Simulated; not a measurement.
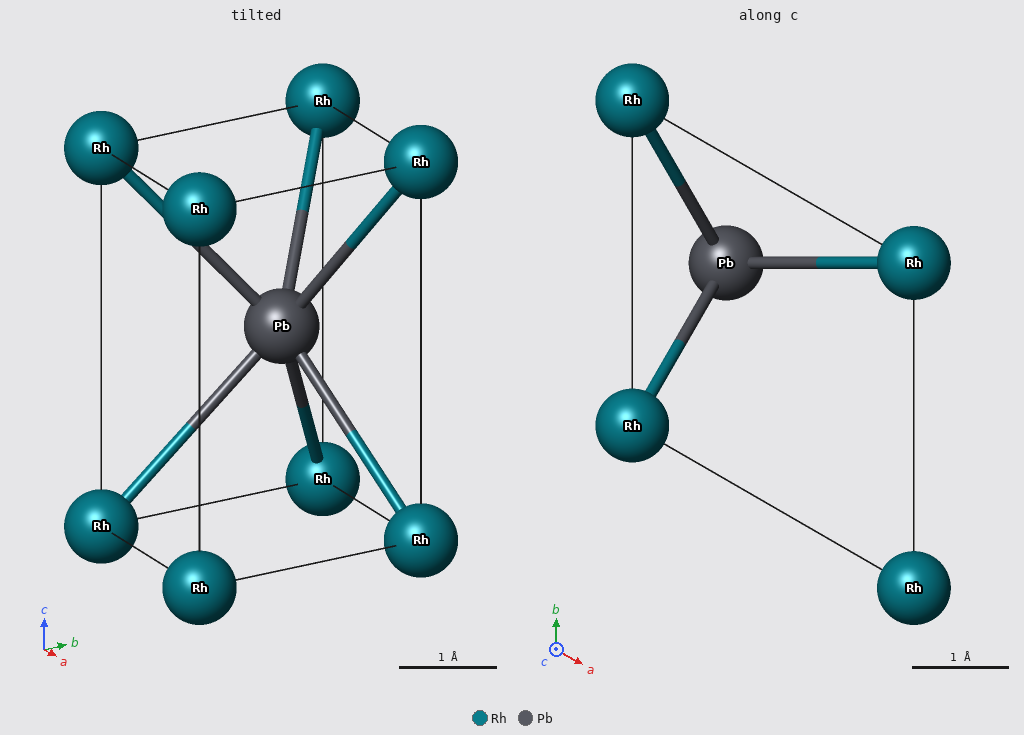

We look at a ball-and-stick model of the crystal slightly off an axis and along the c axis. Atoms at the boundary of the conventional unit cell (the box) are drawn once for each face, edge or corner they touch. Cell: a = 3.41 Å, b = 3.41 Å, c = 4.02 Å, α = 90.00°, β = 90.00°, γ = 120.00°.

Starting structure: a structure type filled with these elements by a generator (whether the compound takes this form wasn't checked). Earlier steps of the study, as a rule a relaxation of our own, may have changed the cell and positions, so they can lie some per cent off the listed ones. It was run through an electronic-structure code as a DFT input.

### Notes on the structure:

Chemical formula RhPb. The structure has P-6m2 (No. 187) symmetry and a primitive hexagonal lattice. It adopts the structure known as tungsten carbide (WC) type. There are 2 atoms in the cell: 1 Rh, 1 Pb. Each Rh has six Pb in a distorted trigonal prismatic arrangement at about 2.8 Å. Each Pb has six Rh in a distorted trigonal prismatic arrangement at about 2.8 Å. The bonds build a three-dimensional framework.

The calculation used DFT PBE, scalar-relativistic, plane waves, PAW, with E_cut = 420 eV, 18×18×14 k-mesh, Gaussian smearing of 0.1 eV, no spin polarisation.

### Does it come out as a metal, or with a gap?

No gap: in this calculation bands cross the Fermi level.

### What does a Bader analysis give?

Rh -0.38 e; Pb +0.38 e.

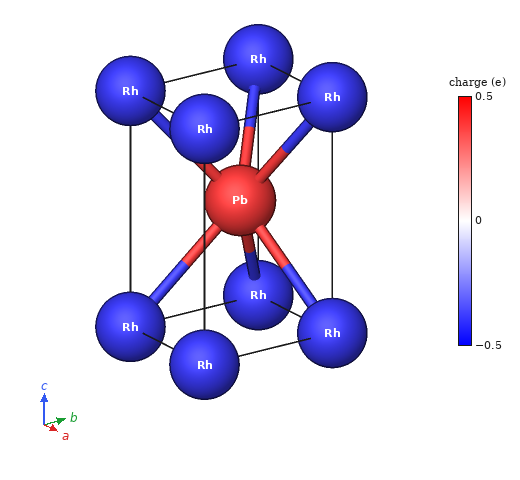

The atoms coloured by those charges. The run's cell of 2 atoms is drawn.

### Are forces and stress small enough to call this relaxed?

Yes. All forces vanish to within 0.01 eV/Å. The pressure is 0.0 GPa, close to zero.

Timing: the PBE single point behind this (2 atoms in its input) took 2.3 min (wall time) on one thread of Intel Xeon at 2.5 GHz (Skylake/Cascade Lake), with a peak memory of 0.58 GiB. The command was `dft run input.yaml --threads 1 --pin off --max-ram 2560MiB --backend cpu --events-out ev --progress --plain --runs-dir out`. The host was shared, so the time is rough. The program was a development build.
